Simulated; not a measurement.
## Electronic structure of Na3Cl2 in real space

Input

```
crystal:
  lattice:
    - [3.5163503437, 2.0301658175, 6.8840286449]
    - [-3.5163503437, 2.0301658175, 6.8840286449]
    - [0.0, -4.060331635, 6.8840286449]
  atoms:
    - { symbol: Na, position: [0.068385754, 0.431614246, 0.75] }
    - { symbol: Na, position: [0.75, 0.068385754, 0.431614246] }
    - { symbol: Na, position: [0.431614246, 0.75, 0.068385754] }
    - { symbol: Na, position: [0.931614246, 0.568385754, 0.25] }
    - { symbol: Na, position: [0.25, 0.931614246, 0.568385754] }
    - { symbol: Na, position: [0.568385754, 0.25, 0.931614246] }
    - { symbol: Cl, position: [0.8406185661, 0.8406185661, 0.8406185661] }
    - { symbol: Cl, position: [0.6593814339, 0.6593814339, 0.6593814339] }
    - { symbol: Cl, position: [0.1593814339, 0.1593814339, 0.1593814339] }
    - { symbol: Cl, position: [0.3406185661, 0.3406185661, 0.3406185661] }
basis:
  ecutwfc: 420
kpoints:
  mp_grid: { grid: [6, 6, 6] }
hamiltonian:
  xc: pbe
scf:
  occupations: { method: gaussian, width: 0.1 }
output:
  forces: true
  stress: true
  eigenvalues: true
  write_density: true
  write_potential: true
  elf: true
  volumetric_format: npy
relax:
  adjacent_minimum: "off"
  f_tol: 0.01
  max_steps: 80
  cell: { stress_tol: 0.05 }
```

Run with:

```sh
dft run input.yaml --threads 1 --pin off --max-ram 2560MiB --backend cpu --events-out ev --progress --plain --runs-dir out
```

Below, planes, directions and counts refer to the conventional cell (a = 7.03 Å, b = 7.03 Å, c = 20.65 Å, α = 90.00°, β = 90.00°, γ = 120.00°).

The fields are those of the relaxed geometry.

Space group R-3c; started from the corundum_167 prototype, which need not be the ambient phase.

Theory: DFT PBE, scalar-relativistic, plane waves, PAW.

Core electrons are frozen (PAW), and the valence fields are smoothed inside the atomic spheres.

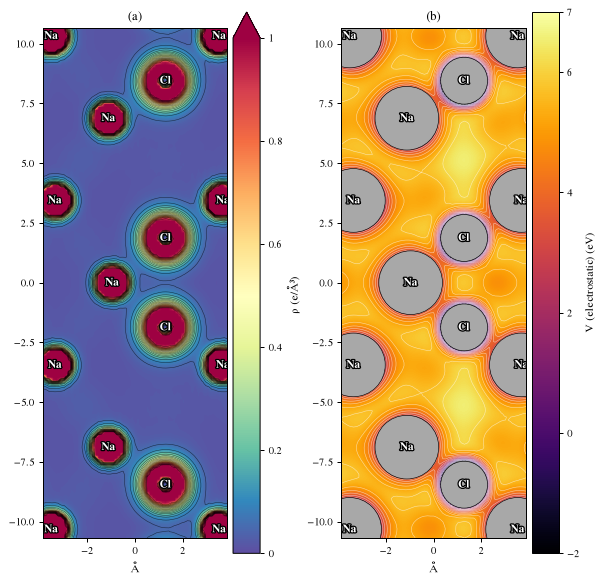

Figure 1. (a) valence pseudo-density; (b) electrostatic potential energy of an electron on the (100) plane of the conventional cell. Grey discs cover the atomic cores in the potential map.

**Describe what can be read from this map.**

- Atoms in the plane: Na and Cl.
- Na–Cl (2.87 Å): the density is about 0.13 e/Å³ at the midpoint.
- Na–Cl (2.92 Å): the density is about 0.11 e/Å³ at the midpoint.
- Between the atoms the lowest density in this plane is 0.01 e/Å³.
- Outside the cores the potential energy rises away from the atoms and is highest about 2.9 Å from the nearest atoms; its zero is arbitrary.

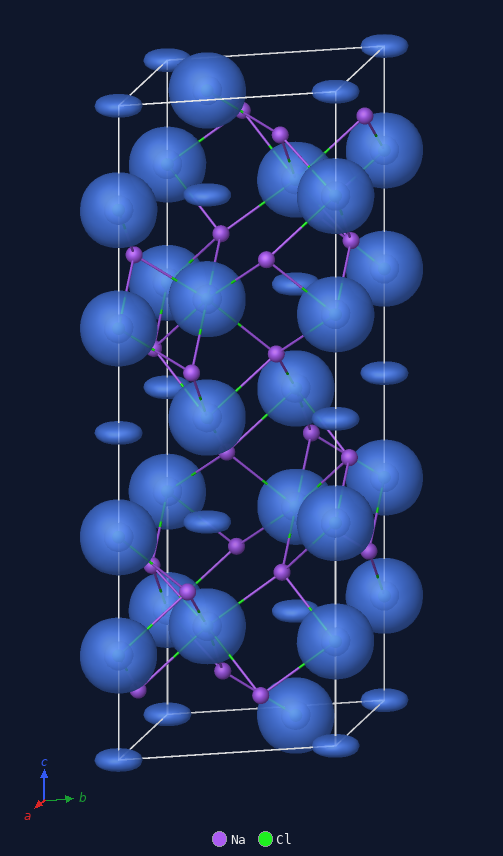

Figure 2. Isosurface of the ELF at 0.75 (blue), seen slightly off an axis. Only the valence region is drawn (cores and ρ < 0.01 e/Å³ removed). Sticks mark near contacts.

**Where are the electrons localised?**

The surface consists of twelve regions wrapped around Cl (the valence shell of each) and six pockets between the atoms, centred on no nucleus (multi-centre or interstitial), counted in one cell of 30 atoms. Regions shared between cells count once.


Na–Cl (2.87 Å): the ELF peaks at about 0.85 in the valence shell of Cl, 0.8 Å from its nucleus, and is about 0.35 at the midpoint. Na–Cl (2.92 Å): the ELF peaks at about 0.85 in the valence shell of Cl, 0.8 Å from its nucleus, and is about 0.35 at the midpoint.

**Does the calculation give a band gap?**

It has no gap at the Fermi level in this calculation.

Timing: the PBE cell relaxation behind this (10 atoms in its input) took 63 s on one thread of Arm Neoverse V1, with a peak memory of 0.69 GiB. The host was shared, so the time is rough. The program was a development build.
